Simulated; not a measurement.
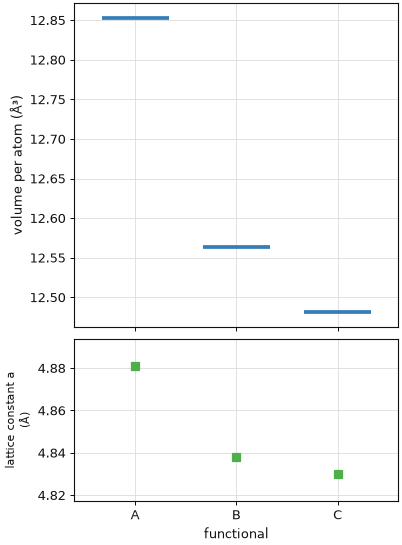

The figure shows the volume per atom by functional, with the lattice constant a below, for HfO₂. The labels are replaced by letters. In alphabetical order the cases are: PBE; PBEsol; r2SCAN.

Method: relaxed lattice of one prototype by several density functionals, zero stress, symmetry kept, spin-unpolarised plane waves.

prototype rutile host; atoms in cell 6; periodic directions 3.

Which letter stands for which functional?

Answer. A: PBE (12.9 Å³); B: r2SCAN (12.6 Å³); C: PBEsol (12.5 Å³).

Cost: 3 timed runs behind this (inputs of 6 atoms) took 22 to 48 s of wall time each, on 2 threads of AMD EPYC 7R13 (Zen 3). The machines were shared, and the program was a development build.
